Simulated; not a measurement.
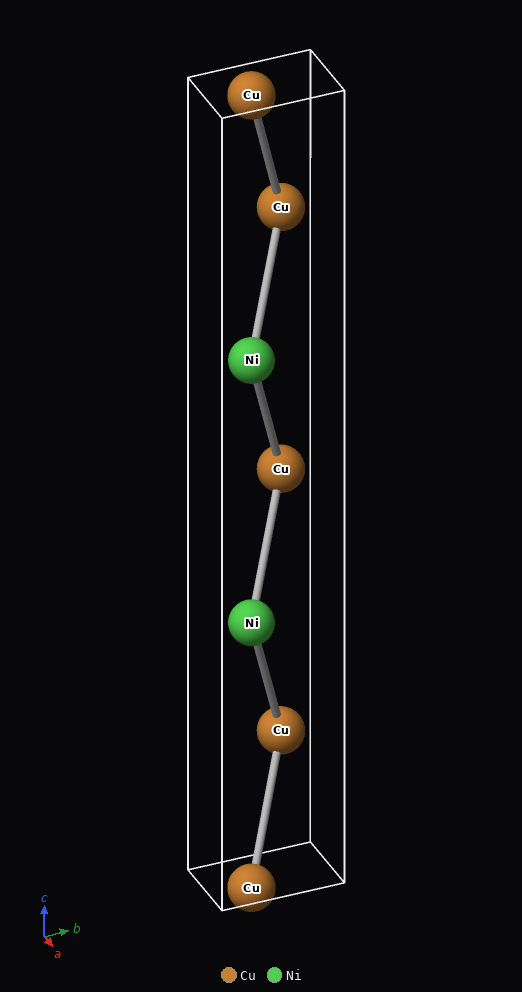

The image is a ball-and-stick drawing of a crystal, viewed slightly off an axis. The lines enclose the conventional unit cell; boundary atoms appear with their images. Cell: a = 2.52 Å, b = 2.52 Å, c = 12.55 Å, α = 90.00°, β = 90.00°, γ = 120.00°.

The cell started as a structure type filled with these elements by a generator (whether the compound takes this form wasn't checked). Earlier steps of the study, as a rule a relaxation of our own, may have changed the cell and positions, so they can lie some per cent off the listed ones. It went into a calculation with the program.

Summary of the structure:

Chemical formula Cu₂Ni. Space group: P-6m2 (No. 187). Lattice: primitive hexagonal. One cell contains 4 Cu, 2 Ni, 6 atoms in all. About every Ni there are six Cu and six Ni in an anticuboctahedral arrangement (about 2.5 Å to Cu, 2.5 Å to Ni). Cu takes three kinds of site: 2h with nine Cu and three Ni in an anticuboctahedral arrangement (about 2.5 to 2.6 Å to Cu, 2.5 Å to Ni); 1d with six Cu and six Ni in an anticuboctahedral arrangement (about 2.5 Å to Cu, 2.5 Å to Ni); 1e with twelve Cu in an anticuboctahedral arrangement at about 2.5 to 2.6 Å. The bonds build a three-dimensional framework.

Theory: DFT PBE, scalar-relativistic, plane waves, PAW. Numerical settings: 420 eV cutoff, 18×18×4 k-mesh, Gaussian smearing of 0.1 eV, no spin polarisation (a spin-restricted run, not always the ground state).

What is the electronic character?

No gap: in this calculation bands cross the Fermi level.

List the Bader charges.

Cu +0.01 to +0.04 e; Ni -0.05 e.

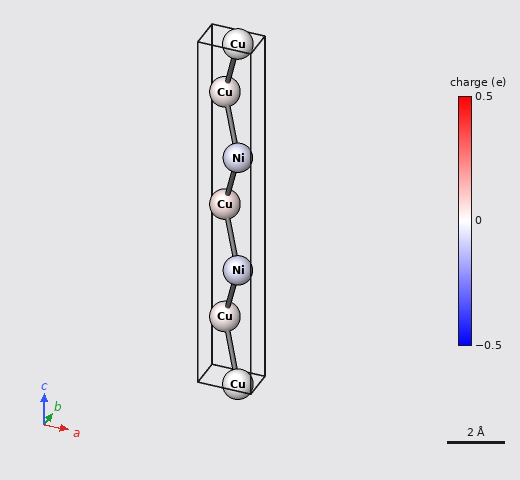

The atoms coloured by those charges. The run's cell of 6 atoms is drawn.

Is the structure relaxed at this level of theory?

Yes. All forces vanish to within 0.01 eV/Å. The pressure is 0.0 GPa, close to zero.
